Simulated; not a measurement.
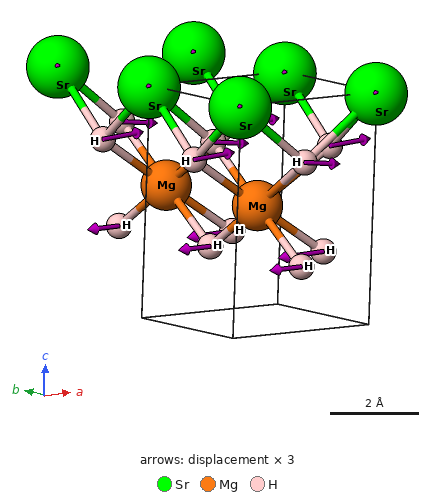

A relaxation of a crystal of SrMgH4 (built on the NaHoF4-123 type type). The starting structure is drawn; purple arrows show the displacements (the part carried along by the change of the cell is left out), magnified 3 times.

Style: ball-and-stick. Shown: the cell of the calculation, repeated 1 × 2 × 1 with one cell outlined, from a free direction.

Case: shaken.

Level of theory: DFT, PBEsol, plane waves, PAW. Set-up: plane-wave cutoff 420 eV; k-point mesh 6 × 6 × 4; occupations fermi dirac; smearing width 0.05 eV; no spin polarisation; cell and atoms relaxed; force threshold 0.01 eV/Å; at most 120 steps.

> Which element moves most?

Hydrogen: up to 0.42 Å, against 0.03 Å for strontium.

> What happened in the run?

An H atom moves most relative to the cell: 0.42 Å along −a. By element the largest moves are H 0.42 Å, Sr 0.03 Å, Mg 0.03 Å. Cell: a 3.728 → 4.121 Å (+10.6 %), b 3.724 → 3.696 Å (−0.7 %), c 5.357 → 5.266 Å (−1.7 %), α 90.1° → 90.0°, β 87.6° → 80.0°, γ 90.3° → 90.0°. Volume +6.3 %. Some distances before and after: H–Mg 2.284 → 2.951 Å, H–Mg 2.304 → 2.951 Å, H–Mg 2.160 → 1.835 Å, H–Sr 2.278 → 2.573 Å. Bond angles that change, for instance: Sr–H–Mg 108.2° → 116.8°, Sr–H–Sr 101.1° → 109.2°, Sr–H–Mg 109.0° → 116.8°. Within 0.06 Å the space group is Pm at the start and P2/m at the end; at a tighter tolerance small leftover displacements or strains of the cell lower it. Over 8 accepted moves (12 points after the start) the energy falls by 0.188 eV per cell of the calculation. Largest force component: 0.3 eV/Å at the start, 0.0045 eV/Å at the end. The pressure goes from −0.28 to 0.00 GPa. The line search rejected the trial steps at points 1, 7 of the run, counted from 0. The SCF was repeated twice at an unchanged geometry on a basis and grid sized afresh for the cell, which shifted the energy by 7.3 meV per cell of the calculation at most. The run took 95 s on 2 threads of Intel(R) Xeon(R) Platinum 8259CL CPU @ 2.50GHz (Skylake/Cascade Lake), on a shared host, peak memory 0.51 GiB.
